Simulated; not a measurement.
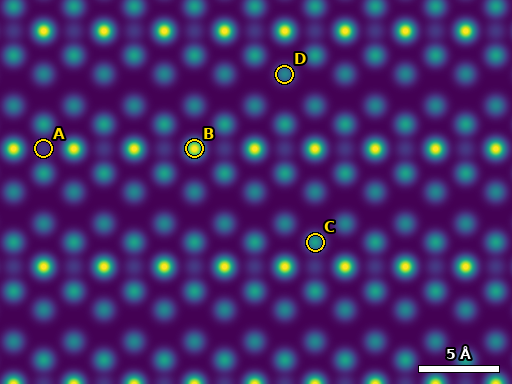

HAADF-like image of Ca₂CuCl₂O₂ (I4/mmm, No. 139) along [100]. Simulation: incoherent imaging, intensity Z^1.7 per atom, probe width 0.89 Å, thin sample. The display is stretched by a gamma of 0.8; percentages refer to the linear signal. Structure: the geometry relaxed with DFT, PAW plane waves, pbesol; the starting structure was generated, so it need not be a known form of this composition.

```cif
data_structure
_symmetry_space_group_name_H-M 'I4/mmm'
_symmetry_Int_Tables_number 139
_cell_length_a 3.8228
_cell_length_b 3.8228
_cell_length_c 14.9525
_cell_angle_alpha 90.000
_cell_angle_beta 90.000
_cell_angle_gamma 90.000
_cell_volume 218.51
loop_
_atom_site_label
_atom_site_type_symbol
_atom_site_symmetry_multiplicity
_atom_site_Wyckoff_symbol
_atom_site_fract_x
_atom_site_fract_y
_atom_site_fract_z
_atom_site_occupancy
Cu1 Cu 2 a 0.00000 0.00000 0.00000 1
O1 O 4 c 0.00000 0.50000 0.00000 1
Ca1 Ca 4 e 0.00000 0.00000 0.39590 1
Cl1 Cl 4 e 0.00000 0.00000 0.18272 1
```

Q: Which atoms make up the marked columns?

A: O (1 O per 3.82 Å along the beam; about 10 % of the brightest peak). B: Cu + O (1 Cu and 1 O per 3.82 Å along the beam; the brightest kind). C: Ca (1 Ca per 3.82 Å along the beam; about 50 % of the brightest peak). D: Cl (1 Cl per 3.82 Å along the beam; about 35 % of the brightest peak). Brightness is counted from the darkest point of the image.

Timing: the run behind this (7 atoms in its input) took 52 s on 2 threads (processor not recorded). Launch command: `dft run input.yaml --threads 2 --pin off --max-ram 2560MiB --backend cpu --events-out ev --progress --plain --runs-dir out`. The program was a development build.
